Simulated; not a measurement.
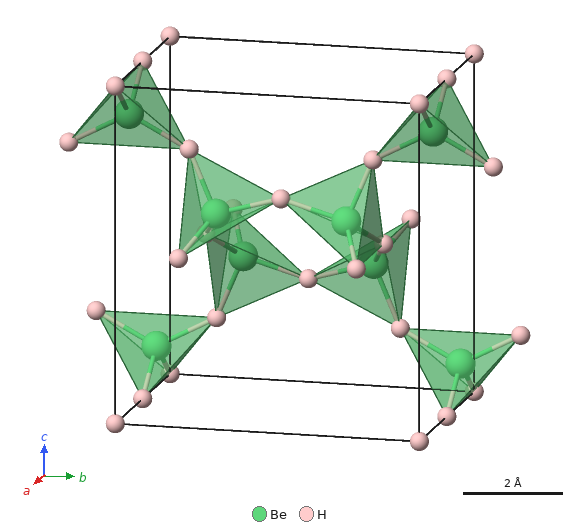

The image is a polyhedral drawing of a crystal, viewed slightly off an axis. One conventional unit cell is framed, with atoms on its boundary repeated. Some atoms of the next cells are drawn as well.

BeH2, space group Pmma (No. 51), a = 4.51 Å, b = 6.34 Å, c = 7.01 Å, α = 90.00°, β = 90.00°, γ = 90.00°.

The calculation used DFT PBE, scalar-relativistic, plane waves, PAW, with an energy cutoff of 420 eV, a 6×4×4 mesh of k-points, Gaussian smearing of 0.02 eV, no spin polarisation.

Question: Predict the gap.

Answer: An insulator at this level, with a gap of 5.81 eV, indirect; the smallest direct gap is 5.89 eV.

Origin of the cell: a structure type filled with these elements by a generator (whether the compound takes this form wasn't checked). Earlier steps of the study may have refined or changed the cell and positions. It was run through an electronic-structure code as a DFT input.

Cost: the run behind this (18 atoms in its input, 3 SCF iterations) took 33 s of wall time on one thread of Intel Xeon Platinum 8488C (Sapphire Rapids), with a peak memory of 0.48 GiB. The host was shared with other jobs. The program was a development build.
